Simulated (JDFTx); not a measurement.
## Geometry relaxation of CuO (part 2 of 2)

CuO (P-6m2, 2 atoms in the cell); Kohn-Sham DFT of a periodic cell, PBE, PseudoDojo-SR-PBE-0.5-stringent, no spin polarisation (JDFTx 1.7.0 (patched build)); cutoff 1414.99 eV, 6×6×5 k-mesh, fermi-dirac of 0.05 eV. The structure was built on a prototype by a generator; it need not be a known phase.

Geometry of the input (Å; fractional positions):
```
2.8363  0.0000  0.0000
-1.4182  2.4563  0.0000
0.0000  0.0000  2.7681
Cu 0.0000  0.0000  0.0000
O  0.6667  0.3333  0.5000
```

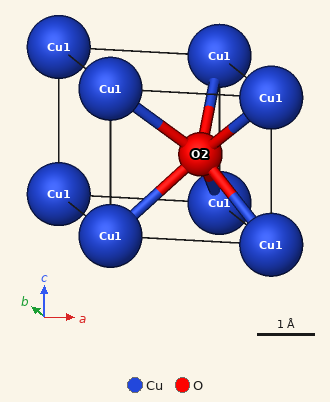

**Figure 1.** The geometry at step 4 of the log (ball-and-stick view of the cell of the calculation, seen slightly off an axis; atoms are numbered from 1 in the order of the input).

What the program printed, continued
```
# Energy components:
   Eewald =     -128.1295747730410142
       EH =       67.9451632442507076
     Eloc =     -185.9118241941461065
      Enl =      -39.0629275051543274
      Exc =      -28.2949471107063637
 Exc_core =        5.3082814554525504
       KE =      103.6402276043771735
-------------------------------------
     Etot =     -204.5056012789673332
       TS =        0.0006020272774658
-------------------------------------
        F =     -204.5062033062447995

LatticeMinimize: Iter:   2  F: -204.506203306244799  |grad|_K:  2.441e-03  alpha:  1.000e+00  linmin: -5.970e-01

#--- Lowdin population analysis ---
# oxidation-state Cu +1.023
# oxidation-state O -0.897

-------- Electronic minimization -----------
Will mix electronic density at each iteration.
	FillingsUpdate:  mu: +0.474873914  nElectrons: 25.000000
	FillingsUpdate:  mu: +0.464742101  nElectrons: 25.000000
SCF: Cycle:  0   F: -204.505836510643235   dF: +3.239e-04   |Residual|: 1.691e-02   |deigs|: 8.156e-05
	FillingsUpdate:  mu: +0.466318664  nElectrons: 25.000000
SCF: Cycle:  1   F: -204.505744483181871   dF: +9.203e-05   |Residual|: 1.856e-02   |deigs|: 4.706e-03
	FillingsUpdate:  mu: +0.465529065  nElectrons: 25.000000
SCF: Cycle:  2   F: -204.506253922798066   dF: -5.094e-04   |Residual|: 8.623e-04   |deigs|: 2.398e-03
	FillingsUpdate:  mu: +0.465493587  nElectrons: 25.000000
SCF: Cycle:  3   F: -204.506254958746638   dF: -1.036e-06   |Residual|: 3.948e-04   |deigs|: 4.755e-05
	FillingsUpdate:  mu: +0.465520854  nElectrons: 25.000000
SCF: Cycle:  4   F: -204.506255128667931   dF: -1.699e-07   |Residual|: 3.423e-04   |deigs|: 2.681e-05
	FillingsUpdate:  mu: +0.465565200  nElectrons: 25.000000
SCF: Cycle:  5   F: -204.506255209601107   dF: -8.093e-08   |Residual|: 5.696e-05   |deigs|: 6.028e-05
	FillingsUpdate:  mu: +0.465561527  nElectrons: 25.000000
SCF: Cycle:  6   F: -204.506255221396117   dF: -1.180e-08   |Residual|: 2.877e-05   |deigs|: 4.629e-06
	FillingsUpdate:  mu: +0.465560884  nElectrons: 25.000000
SCF: Cycle:  7   F: -204.506255225271360   dF: -3.875e-09   |Residual|: 2.306e-05   |deigs|: 3.130e-06
	FillingsUpdate:  mu: +0.465565016  nElectrons: 25.000000
SCF: Cycle:  8   F: -204.506255226524218   dF: -1.253e-09   |Residual|: 8.835e-06   |deigs|: 6.291e-06
	FillingsUpdate:  mu: +0.465563756  nElectrons: 25.000000
SCF: Cycle:  9   F: -204.506255226914448   dF: -3.902e-10   |Residual|: 1.926e-06   |deigs|: 3.439e-06
	FillingsUpdate:  mu: +0.465563831  nElectrons: 25.000000
SCF: Cycle: 10   F: -204.506255226999599   dF: -8.515e-11   |Residual|: 1.844e-06   |deigs|: 2.388e-06
SCF: Converged (|Delta E|<1.000000e-09 for 2 iters).

Setting wave functions to eigenvectors of Hamiltonian
# Lattice vectors:
R =
[      5.45141      -2.7257            0  ]
[  1.89035e-10      4.72106            0  ]
[            0            0      5.08725  ]
unit cell volume = 130.928

# Strain tensor in Cartesian coordinates:
[    0.0170773  3.52685e-11            0  ]
[  3.52685e-11    0.0170773            0  ]
[            0            0   -0.0274764  ]

# Stress tensor in Cartesian coordinates [Eh/a0^3]:
[  1.46217e-05  3.07817e-14            0  ]
[  3.07817e-14  1.46217e-05            0  ]
[            0            0  5.06197e-05  ]

# Ionic positions in cartesian coordinates:
ion Cu  -0.000000000000000   0.000000000016951  -0.000000000024313 1
ion O   2.725704875977166   1.573686442996046   2.543623455309610 1

# Forces in Cartesian coordinates:
force Cu   0.000000000000000  -0.000000000000000  -0.000000000000000 1
force O   0.000000000000000  -0.000000000000000  -0.000000000000000 1

# Energy components:
   Eewald =     -127.5510426372179182
       EH =       68.3265033182458978
     Eloc =     -186.8634039569922720
      Enl =      -39.0608327509516471
      Exc =      -28.2887409944579211
 Exc_core =        5.3082817219552805
       KE =      103.6235927236763672
-------------------------------------
     Etot =     -204.5056425757421721
       TS =        0.0006126512574363
-------------------------------------
        F =     -204.5062552269995990

LatticeMinimize: Iter:   3  F: -204.506255226999599  |grad|_K:  1.413e-03  alpha:  1.000e+00  linmin:  2.650e-01

#--- Lowdin population analysis ---
# oxidation-state Cu +1.020
# oxidation-state O -0.895

-------- Electronic minimization -----------
Will mix electronic density at each iteration.
	FillingsUpdate:  mu: +0.465563831  nElectrons: 25.000000
	FillingsUpdate:  mu: +0.470211999  nElectrons: 25.000000
SCF: Cycle:  0   F: -204.506149845763957   dF: +1.005e-04   |Residual|: 8.828e-03   |deigs|: 2.426e-05
	FillingsUpdate:  mu: +0.469440737  nElectrons: 25.000000
SCF: Cycle:  1   F: -204.506128315011466   dF: +2.153e-05   |Residual|: 9.663e-03   |deigs|: 2.449e-03
	FillingsUpdate:  mu: +0.469798060  nElectrons: 25.000000
SCF: Cycle:  2   F: -204.506266166548187   dF: -1.379e-04   |Residual|: 5.229e-04   |deigs|: 1.248e-03
	FillingsUpdate:  mu: +0.469831521  nElectrons: 25.000000
SCF: Cycle:  3   F: -204.506266656137626   dF: -4.896e-07   |Residual|: 1.696e-04   |deigs|: 4.097e-05
	FillingsUpdate:  mu: +0.469828776  nElectrons: 25.000000
SCF: Cycle:  4   F: -204.506266743135996   dF: -8.700e-08   |Residual|: 1.834e-04   |deigs|: 7.662e-06
	FillingsUpdate:  mu: +0.469812903  nElectrons: 25.000000
SCF: Cycle:  5   F: -204.506266777814659   dF: -3.468e-08   |Residual|: 1.392e-04   |deigs|: 2.091e-05
	FillingsUpdate:  mu: +0.469802161  nElectrons: 25.000000
SCF: Cycle:  6   F: -204.506266790534255   dF: -1.272e-08   |Residual|: 6.467e-05   |deigs|: 1.555e-05
	FillingsUpdate:  mu: +0.469796875  nElectrons: 25.000000
SCF: Cycle:  7   F: -204.506266793802695   dF: -3.268e-09   |Residual|: 1.169e-05   |deigs|: 9.719e-06
	FillingsUpdate:  mu: +0.469797370  nElectrons: 25.000000
SCF: Cycle:  8   F: -204.506266794268555   dF: -4.659e-10   |Residual|: 2.927e-06   |deigs|: 1.473e-06
	FillingsUpdate:  mu: +0.469797626  nElectrons: 25.000000
SCF: Cycle:  9   F: -204.506266794401796   dF: -1.332e-10   |Residual|: 2.935e-06   |deigs|: 3.468e-06
SCF: Converged (|Delta E|<1.000000e-09 for 2 iters).

Setting wave functions to eigenvectors of Hamiltonian
# Lattice vectors:
R =
[       5.4458      -2.7229            0  ]
[  1.77028e-10       4.7162            0  ]
[            0            0      5.06886  ]
unit cell volume = 130.186

# Strain tensor in Cartesian coordinates:
[    0.0160304  3.30282e-11            0  ]
[  3.30284e-11    0.0160304            0  ]
[            0            0   -0.0309915  ]

# Stress tensor in Cartesian coordinates [Eh/a0^3]:
[ -1.17278e-05 -2.46386e-14            0  ]
[ -2.46386e-14 -1.17278e-05            0  ]
[            0            0 -3.75152e-06  ]

# Ionic positions in cartesian coordinates:
ion Cu  -0.000000000000000   0.000000000016934  -0.000000000024225 1
ion O   2.722899323716796   1.572066656638434   2.534429730306177 1

# Forces in Cartesian coordinates:
force Cu  -0.000000000000000   0.000000000000000   0.000000000000000 1
force O   0.000000000000000  -0.000000000000000  -0.000000000000000 1

# Energy components:
   Eewald =     -127.7821053798018198
       EH =       68.1851294044824101
     Eloc =     -186.4959173643244981
      Enl =      -39.0624023765135888
      Exc =      -28.2921574991593126
 Exc_core =        5.3082817217632030
       KE =      103.6335167549534617
-------------------------------------
     Etot =     -204.5056547386001853
       TS =        0.0006120558016052
-------------------------------------
        F =     -204.5062667944017960

LatticeMinimize: Iter:   4  F: -204.506266794401796  |grad|_K:  4.368e-04  alpha:  1.000e+00  linmin:  5.690e-01

#--- Lowdin population analysis ---
# oxidation-state Cu +1.022
# oxidation-state O -0.896

-------- Electronic minimization -----------
Will mix electronic density at each iteration.
	FillingsUpdate:  mu: +0.469797626  nElectrons: 25.000000
	FillingsUpdate:  mu: +0.468611428  nElectrons: 25.000000
SCF: Cycle:  0   F: -204.506262086481513   dF: +5.040e-06   |Residual|: 1.977e-03   |deigs|: 2.176e-06
	FillingsUpdate:  mu: +0.468786339  nElectrons: 25.000000
SCF: Cycle:  1   F: -204.506261704227768   dF: +3.823e-07   |Residual|: 2.034e-03   |deigs|: 5.518e-04
	FillingsUpdate:  mu: +0.468711578  nElectrons: 25.000000
[... 3 further cycles ...]
SCF: Cycle:  5   F: -204.506268028882175   dF: -6.252e-10   |Residual|: 2.738e-05   |deigs|: 2.654e-06
	FillingsUpdate:  mu: +0.468714310  nElectrons: 25.000000
SCF: Cycle:  6   F: -204.506268029297388   dF: -4.152e-10   |Residual|: 8.620e-06   |deigs|: 5.569e-06
SCF: Converged (|Delta E|<1.000000e-09 for 2 iters).

Setting wave functions to eigenvectors of Hamiltonian
# Lattice vectors:
R =
[      5.44941      -2.7247            0  ]
[  1.84732e-10      4.71933            0  ]
[            0            0      5.06965  ]
unit cell volume = 130.379

# Strain tensor in Cartesian coordinates:
[    0.0167041  3.44655e-11            0  ]
[  3.44657e-11    0.0167041            0  ]
[            0            0   -0.0308397  ]

# Stress tensor in Cartesian coordinates [Eh/a0^3]:
[ -3.42914e-06            0            0  ]
[            0 -3.42914e-06            0  ]
[            0            0  2.91967e-06  ]

# Ionic positions in cartesian coordinates:
ion Cu  -0.000000000000000   0.000000000016945  -0.000000000024229 1
ion O   2.724704851753134   1.573109078739360   2.534826793867864 1

# Forces in Cartesian coordinates:
force Cu   0.000000000000000   0.000000000000000   0.000000000000000 1
force O  -0.000000000000000  -0.000000000000000  -0.000000000000000 1

# Energy components:
   Eewald =     -127.7168655299932851
       EH =       68.2273162201167906
     Eloc =     -186.6022596185741520
      Enl =      -39.0620665726383791
      Exc =      -28.2913814053822072
 Exc_core =        5.3082817494119210
       KE =      103.6313199761730033
-------------------------------------
     Etot =     -204.5056551808862650
       TS =        0.0006128484111227
-------------------------------------
        F =     -204.5062680292973880

LatticeMinimize: Iter:   5  F: -204.506268029297388  |grad|_K:  1.456e-04  alpha:  1.000e+00  linmin: -7.600e-01

#--- Lowdin population analysis ---
# oxidation-state Cu +1.022
# oxidation-state O -0.896

-------- Electronic minimization -----------
Will mix electronic density at each iteration.
	FillingsUpdate:  mu: +0.468714310  nElectrons: 25.000000
	FillingsUpdate:  mu: +0.468517191  nElectrons: 25.000000
SCF: Cycle:  0   F: -204.506268096641833   dF: -1.437e-08   |Residual|: 2.921e-04   |deigs|: 5.656e-07
	FillingsUpdate:  mu: +0.468544329  nElectrons: 25.000000
SCF: Cycle:  1   F: -204.506268100893863   dF: -4.252e-09   |Residual|: 2.768e-04   |deigs|: 7.882e-05
	FillingsUpdate:  mu: +0.468534601  nElectrons: 25.000000
SCF: Cycle:  2   F: -204.506268218003385   dF: -1.171e-07   |Residual|: 3.793e-05   |deigs|: 3.755e-05
	FillingsUpdate:  mu: +0.468535319  nElectrons: 25.000000
SCF: Cycle:  3   F: -204.506268218843616   dF: -8.402e-10   |Residual|: 1.222e-05   |deigs|: 2.469e-06
	FillingsUpdate:  mu: +0.468536087  nElectrons: 25.000000
SCF: Cycle:  4   F: -204.506268218930671   dF: -8.706e-11   |Residual|: 6.283e-06   |deigs|: 7.938e-07
SCF: Converged (|Delta E|<1.000000e-09 for 2 iters).

Setting wave functions to eigenvectors of Hamiltonian
# Lattice vectors:
R =
[      5.45064     -2.72532            0  ]
[   1.8737e-10       4.7204            0  ]
[            0            0      5.06863  ]
unit cell volume = 130.412

# Strain tensor in Cartesian coordinates:
[    0.0169344  3.49577e-11            0  ]
[  3.49578e-11    0.0169344            0  ]
[            0            0   -0.0310347  ]

# Stress tensor in Cartesian coordinates [Eh/a0^3]:
[ -6.50232e-07            0            0  ]
[            0 -6.50232e-07            0  ]
[            0            0  2.94241e-06  ]

# Ionic positions in cartesian coordinates:
ion Cu  -0.000000000000000   0.000000000016949  -0.000000000024224 1
ion O   2.725321901950669   1.573465332838079   2.534316580295182 1

# Forces in Cartesian coordinates:
force Cu  -0.000000000000000  -0.000000000000000  -0.000000000000000 1
force O   0.000000000000000  -0.000000000000000  -0.000000000000000 1

# Energy components:
   Eewald =     -127.7043625870874450
       EH =       68.2361793373933381
     Eloc =     -186.6235572944036107
      Enl =      -39.0620928881221801
      Exc =      -28.2913000564695878
 Exc_core =        5.3082817522535723
       KE =      103.6311966645263709
-------------------------------------
     Etot =     -204.5056550719095867
       TS =        0.0006131470210817
-------------------------------------
        F =     -204.5062682189306713

LatticeMinimize: Iter:   6  F: -204.506268218930671  |grad|_K:  7.933e-05  alpha:  1.000e+00  linmin: -7.604e-01

#--- Lowdin population analysis ---
# oxidation-state Cu +1.022
# oxidation-state O -0.896

-------- Electronic minimization -----------
Will mix electronic density at each iteration.
	FillingsUpdate:  mu: +0.468536087  nElectrons: 25.000000
	FillingsUpdate:  mu: +0.468632511  nElectrons: 25.000000
SCF: Cycle:  0   F: -204.506268200195649   dF: +1.625e-08   |Residual|: 2.176e-04   |deigs|: 3.591e-07
	FillingsUpdate:  mu: +0.468617409  nElectrons: 25.000000
SCF: Cycle:  1   F: -204.506268202843870   dF: -2.648e-09   |Residual|: 2.175e-04   |deigs|: 5.724e-05
	FillingsUpdate:  mu: +0.468624850  nElectrons: 25.000000
SCF: Cycle:  2   F: -204.506268273677080   dF: -7.083e-08   |Residual|: 2.454e-05   |deigs|: 2.858e-05
	FillingsUpdate:  mu: +0.468624281  nElectrons: 25.000000
SCF: Cycle:  3   F: -204.506268274042327   dF: -3.652e-10   |Residual|: 7.324e-06   |deigs|: 1.655e-06
	FillingsUpdate:  mu: +0.468624357  nElectrons: 25.000000
SCF: Cycle:  4   F: -204.506268274087859   dF: -4.553e-11   |Residual|: 3.520e-06   |deigs|: 2.671e-07
SCF: Converged (|Delta E|<1.000000e-09 for 2 iters).

Setting wave functions to eigenvectors of Hamiltonian
# Lattice vectors:
R =
[      5.45095     -2.72548            0  ]
[  1.88035e-10      4.72067            0  ]
[            0            0      5.06749  ]
unit cell volume = 130.397

# Strain tensor in Cartesian coordinates:
[    0.0169924  3.50818e-11            0  ]
[   3.5082e-11    0.0169924            0  ]
[            0            0   -0.0312533  ]

# Stress tensor in Cartesian coordinates [Eh/a0^3]:
[ -1.16865e-06            0            0  ]
[            0 -1.16865e-06            0  ]
[            0            0  1.10063e-07  ]

# Ionic positions in cartesian coordinates:
ion Cu  -0.000000000000000   0.000000000016950  -0.000000000024219 1
ion O   2.725477435353126   1.573555130090124   2.533744838145441 1

# Forces in Cartesian coordinates:
force Cu   0.000000000000000   0.000000000000000   0.000000000000000 1
force O   0.000000000000000  -0.000000000000000  -0.000000000000000 1

# Energy components:
   Eewald =     -127.7079199476686711
       EH =       68.2344439979018915
     Eloc =     -186.6184012877274654
      Enl =      -39.0621405089199527
      Exc =      -28.2913899271109237
 Exc_core =        5.3082817497811874
       KE =      103.6314709071385494
-------------------------------------
     Etot =     -204.5056550166053455
       TS =        0.0006132574825034
-------------------------------------
        F =     -204.5062682740878586

LatticeMinimize: Iter:   7  F: -204.506268274087859  |grad|_K:  4.262e-05  alpha:  1.000e+00  linmin: -3.987e-01
LatticeMinimize: Converged (|Delta F|<1.000000e-06 for 2 iters).

#--- Lowdin population analysis ---
# oxidation-state Cu +1.022
# oxidation-state O -0.896

Dumping 'run.eigStats' ...
	eMin: -3.647961 at state 0 ( [ +0.000000 +0.000000 +0.000000 ] spin 0 )
	HOMO: +0.468360 at state 6 ( [ +0.000000 +0.333333 +0.000000 ] spin 0 )
	mu  : +0.468624
	LUMO: +0.468938 at state 5 ( [ +0.000000 +0.166667 +0.400000 ] spin 0 )
	eMax: +1.391792 at state 17 ( [ +0.166667 +0.333333 +0.400000 ] spin 0 )
	HOMO-LUMO gap: +0.000578
	Optical gap  : +0.024627 at state 5 ( [ +0.000000 +0.166667 +0.400000 ] spin 0 )
Done!
```

Trajectory as extended XYZ (Å, eV, eV/Å), 8 frames, from step=0 to step=7
```
2
Lattice="2.8363 0.0000 0.0000 -1.4182 2.4563 0.0000 0.0000 0.0000 2.7681" Properties=species:S:1:pos:R:3:forces:R:3 step=0 energy=-5564.87791
Cu    0.0000    0.0000    0.0000    0.0000   0.0000   0.0000
O     1.4182    0.8188    1.3841    0.0000   0.0000   0.0000
2
Lattice="2.8402 0.0000 0.0000 -1.4201 2.4596 0.0000 0.0000 0.0000 2.7563" Properties=species:S:1:pos:R:3:forces:R:3 step=1 energy=-5564.88268
Cu    0.0000    0.0000    0.0000    0.0000   0.0000   0.0000
O     1.4201    0.8199    1.3781    0.0000   0.0000   0.0000
2
Lattice="2.8646 0.0000 0.0000 -1.4323 2.4808 0.0000 0.0000 0.0000 2.6953" Properties=species:S:1:pos:R:3:forces:R:3 step=2 energy=-5564.89729
Cu    0.0000    0.0000    0.0000    0.0000   0.0000   0.0000
O     1.4323    0.8269    1.3476    0.0000   0.0000   0.0000
2
Lattice="2.8848 0.0000 0.0000 -1.4424 2.4983 0.0000 0.0000 0.0000 2.6921" Properties=species:S:1:pos:R:3:forces:R:3 step=3 energy=-5564.89870
Cu    0.0000    0.0000    0.0000    0.0000   0.0000   0.0000
O     1.4424    0.8328    1.3460    0.0000   0.0000   0.0000
2
Lattice="2.8818 0.0000 0.0000 -1.4409 2.4957 0.0000 0.0000 0.0000 2.6823" Properties=species:S:1:pos:R:3:forces:R:3 step=4 energy=-5564.89902
Cu    0.0000    0.0000    0.0000    0.0000   0.0000   0.0000
O     1.4409    0.8319    1.3412    0.0000   0.0000   0.0000
2
Lattice="2.8837 0.0000 0.0000 -1.4418 2.4974 0.0000 0.0000 0.0000 2.6827" Properties=species:S:1:pos:R:3:forces:R:3 step=5 energy=-5564.89905
Cu    0.0000    0.0000    0.0000    0.0000   0.0000   0.0000
O     1.4419    0.8325    1.3414    0.0000   0.0000   0.0000
2
Lattice="2.8844 0.0000 0.0000 -1.4422 2.4979 0.0000 0.0000 0.0000 2.6822" Properties=species:S:1:pos:R:3:forces:R:3 step=6 energy=-5564.89905
Cu    0.0000    0.0000    0.0000    0.0000   0.0000   0.0000
O     1.4422    0.8326    1.3411    0.0000   0.0000   0.0000
2
Lattice="2.8845 0.0000 0.0000 -1.4423 2.4981 0.0000 0.0000 0.0000 2.6816" Properties=species:S:1:pos:R:3:forces:R:3 step=7 energy=-5564.89906
Cu    0.0000    0.0000    0.0000    0.0000   0.0000   0.0000
O     1.4423    0.8327    1.3408    0.0000   0.0000   0.0000
```

Results in brief

```json
{"quantity": "outcome", "value": "converged"}
{"quantity": "space group (tolerance 0.01 Å)", "value": "P-6m2 (187)"}
{"quantity": "electrons treated", "value": "25"}
{"quantity": "free energy", "value": "−5564.8991 eV"}
{"quantity": "Fermi energy", "value": "12.752 eV"}
{"quantity": "gap on the k-point mesh", "value": "none (metallic)"}
{"quantity": "pressure", "value": "0.02 GPa"}
{"quantity": "final volume", "value": "19.32 Å³"}
{"quantity": "largest force (length of the vector) at the end", "value": "under 0.001 eV/Å"}
{"quantity": "final cell", "value": "a = 2.885 Å, b = 2.885 Å, c = 2.682 Å, α = 90.00°, β = 90.00°, γ = 120.00°"}
{"quantity": "hardware", "value": "1 thread of Intel Xeon @ 2.90GHz (Ice Lake), 192 GiB of memory available, shared host"}
```

Points of doubt noted for this run: coarse mesh. The run has no spin polarisation, so a magnetic state may lie lower.
